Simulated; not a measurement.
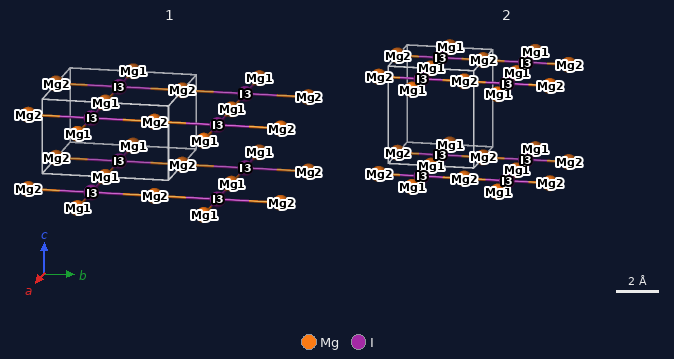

Two geometries of crystalline Mg2I (a generated structure, set up in P4/mmm) (coarse preliminary run), drawn at one scale. One is the start of a relaxation, the other its converged end. Style: ball-and-stick. Shown: the cell of the calculation, repeated 2 × 2 × 1 with one cell outlined, slightly off an axis.

Theory: DFT PBE, scalar-relativistic, plane waves, PAW. Settings: plane-wave cutoff 420 eV; k-point mesh 4 × 4 × 4; occupations gaussian; smearing width 0.1 eV; no spin polarisation; cell and atoms relaxed; force threshold 0.04 eV/Å; at most 70 steps.

Which of the two is the end point?

Answer. Structure 1 is the relaxed one. Over 13 accepted moves (15 points after the start) the energy falls by 3753 meV per atom. All forces vanish by symmetry, so only the cell relaxes. The pressure goes from 53.15 to 0.07 GPa. At 2 points the geometry stayed and the basis and grid were re-selected for the new cell (energy shift of 151 meV per atom at most each time). The atoms keep their places relative to the cell (all moves are under 0.005 Å). The volume changes by +66.0 %, with a = b 4.178 → 6.160 Å (+47.4 %), c 4.786 → 3.655 Å (−23.6 %). Among the contacts that change: Mg1–I3 2.089 → 3.080 Å. The space group stays P4/mmm (No. 123).

Limits of the set-up: the k-point mesh may be coarse for a cell with partly filled bands.

The PBE cell relaxation behind this (3 atoms in its input) took 21 s (wall time) on one thread of Intel Xeon 6975P-C (Granite Rapids), with a peak memory of 0.57 GiB. Command: `dft run input.yaml --threads 1 --pin off --max-ram 2048MiB --backend cpu --events-out ev --progress --plain --runs-dir out`. The host was shared with other jobs. The program was a development build.
